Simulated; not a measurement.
## Electronic structure of WS in real space

```cif
data_structure
_symmetry_space_group_name_H-M 'P 1'
_symmetry_Int_Tables_number 1
_cell_length_a 3.0081
_cell_length_b 3.0081
_cell_length_c 3.0081
_cell_angle_alpha 90.000
_cell_angle_beta 90.000
_cell_angle_gamma 90.000
_cell_volume 27.22
loop_
_atom_site_label
_atom_site_type_symbol
_atom_site_fract_x
_atom_site_fract_y
_atom_site_fract_z
_atom_site_occupancy
W1 W 0.00000 0.00000 0.00000 1
S1 S 0.50000 0.50000 0.50000 1
```

Space group Pm-3m; started from the CsCl (B2) prototype, which need not be the ambient phase.

Theory: DFT PBE, scalar-relativistic, plane waves, PAW.

In a PAW calculation such maps are meaningful between the atoms, not at the nuclei.

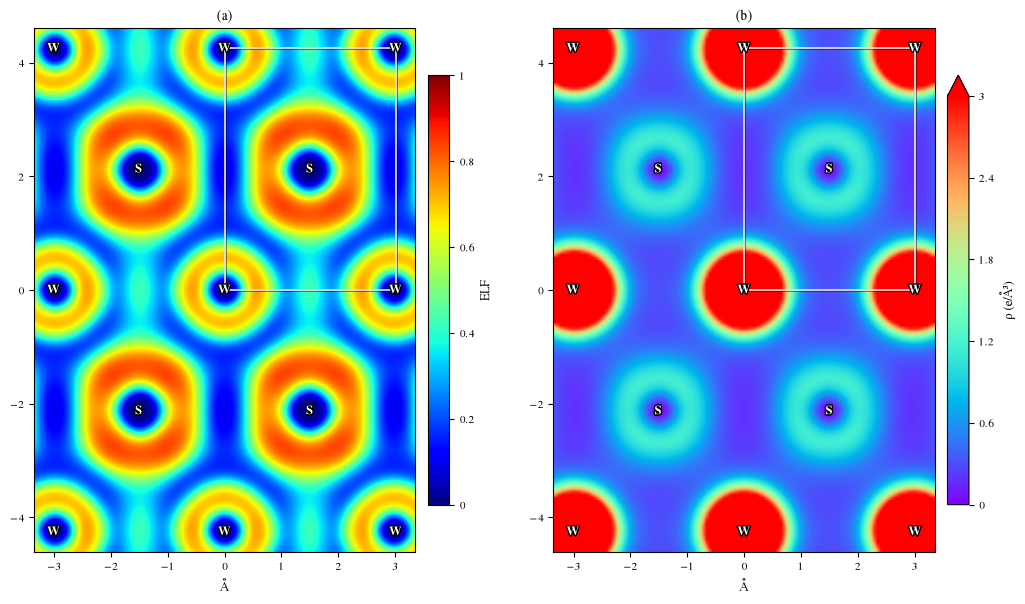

Figure 1. (a) ELF; (b) valence pseudo-density on the (11̄0) plane of the conventional cell.

**Interpret the plot.**

Atoms in the plane: W and S. W–S (2.61 Å): ρ is about 0.42 e/Å³ halfway; the ELF peaks at about 0.85 in the valence shell of S, 0.8 Å from its nucleus, and is about 0.35 at the midpoint. Between the atoms the lowest density in this plane is 0.19 e/Å³. The features right at W lie inside the PAW spheres, where the map follows smoothed inner orbitals and isn't to be read closely.

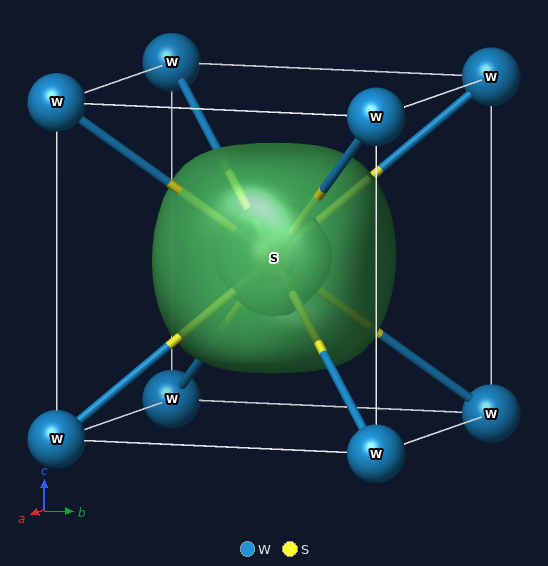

Figure 2. Isosurface of the electron localisation function at 0.6 (green), seen slightly off an axis. Core shells and regions of very low density are left out. Sticks mark near contacts.

**Describe the localisation domains.**

The ELF exceeds this value in one region wrapped around S (its valence shell), counted in one cell of 2 atoms. Regions shared between cells count once.

**Does the calculation make it a metal, or give it a gap?**

It has no gap at the Fermi level in this calculation; for some compounds with open d or f shells that is a failure of the functional, or of the magnetic order tried, and not a property.

Timing: a run of the PBE cell relaxation behind this (2 atoms in its input) took 14 s of wall time on one thread of Intel Xeon Platinum 8259CL (Skylake/Cascade Lake), with a peak memory of 0.42 GiB. Command: `dft run input.yaml --threads 1 --pin off --max-ram 2560MiB --backend cpu --events-out ev --progress --plain --runs-dir out`. The host was shared, so the time is rough. The program was a development build.
